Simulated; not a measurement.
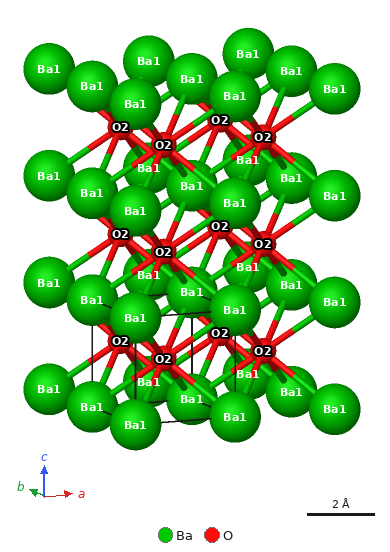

This is a crystal of BaO (built on the CsCl type). A ball-and-stick model of the cell of the calculation, repeated 2 × 2 × 3 with one cell outlined, seen slightly off an axis.

Method: DFT PBEsol, scalar-relativistic, plane waves, PAW. (plane-wave cutoff 420 eV; k-point mesh 10 × 10 × 10; occupations gaussian; smearing width 0.05 eV; no spin polarisation)

Change: The cell is strained by +3.1 % along a and +0.1 % across it (volume +3.2 %), the atoms keeping their fractional coordinates. No relaxation follows.

### What does the calculation give for the changed structure?

Near-neighbour distances before and after: Ba–O 2.835 → 2.865 Å. The space group (tolerance 0.01 Å) goes from Pm-3m (No. 221) to P4/mmm (No. 123). Energy change: +11.6 meV per atom. The pressure goes from 0.1 to −2.4 GPa. The principal stresses (compression positive) are −6.9 GPa along a and −0.2 GPa across it. All forces vanish by symmetry.

The changed structure in the same view:

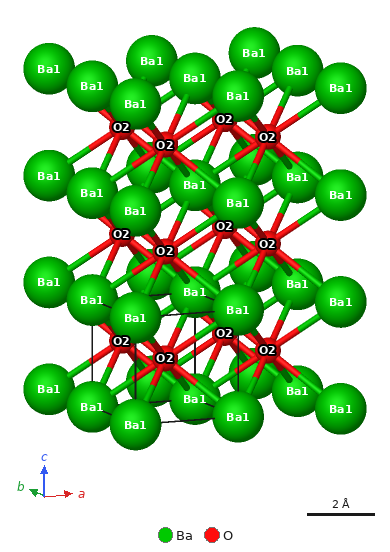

Of two timed runs behind this (PBEsol single point; inputs of 2 atoms), the shorter took 1.1 s of wall time and the longer 1.6 s, on 4 threads (processor not recorded). The program was a development build.
